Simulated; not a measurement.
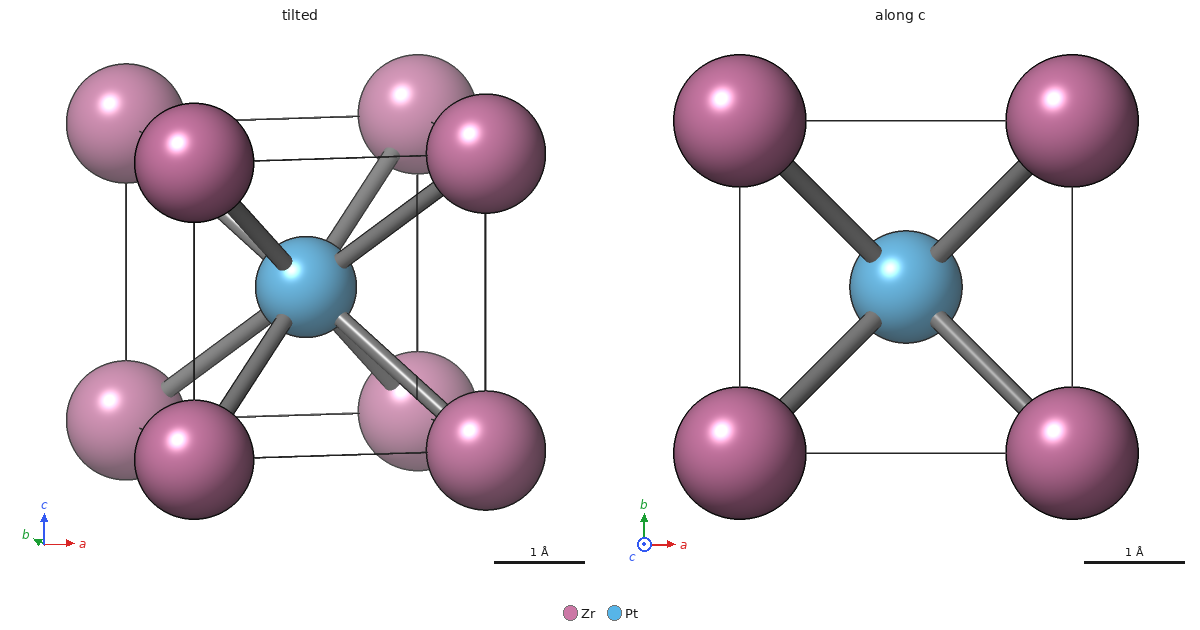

We look at a ball-and-stick model of the crystal slightly off an axis and along the c axis. The parallelepiped is the conventional unit cell.

ZrPt, caesium chloride (CsCl, B2) type, space group Pm-3m (No. 221), a = 3.354 Å, b = 3.354 Å, c = 3.354 Å, α = 90.00°, β = 90.00°, γ = 90.00°. Origin of the cell: a structure type known for this compound. Earlier steps of the study may have refined or changed the cell and positions. It went into a calculation with the program.

This one geometry was computed with an electronic-structure code (DFT, plane waves, PAW) at five levels of theory: LDA, PBE, PBEsol, r2SCAN and PBE with spin-orbit coupling.

Question: Which level gives the highest pressure at this volume, and what does that say about its equilibrium volume?

Answer: Highest: PBE (0.0 GPa) and PBE with spin-orbit coupling (-0.2 GPa), which points to the largest equilibrium volume. Lowest, with the smallest volume: LDA (-9.9 GPa). Levels within 0.5 GPa of each other can't be told apart.

Question: How does the band gap change with the level of theory?

Answer: All levels give a metal.

Question: Collect the results in a table.

Answer:
| level | cutoff (eV) | k-mesh of the run's cell | gap (eV) | pressure (GPa) |
| --- | --- | --- | --- | --- |
| LDA | 420 | 10×10×10 | metal | -9.9 |
| PBE | 420 | 10×10×10 | metal | 0.0 |
| PBEsol | 420 | 10×10×10 | metal | -6.1 |
| r2SCAN | 500 | 10×10×10 | metal | -2.1 |
| PBE with spin-orbit coupling | 420 | 10×10×10 | metal | -0.2 |

Gaps are taken on the k-mesh or band path of each run.

Wall time of the runs with 2 atoms in the input: PBE single point, 1.2 s; LDA single point, 1.6 s; PBEsol single point, 1.6 s; r2SCAN single point, 4.7 s; PBE single point with spin-orbit coupling, 12 s. They ran on 2 threads of Arm Neoverse V1. Launch command: `dft run input.yaml --threads 2 --pin off --max-ram 2662MiB --backend cpu --events-out ev --progress --plain --runs-dir out`. Each time covers all that its run computed. The hosts were shared, and the program was a development build.
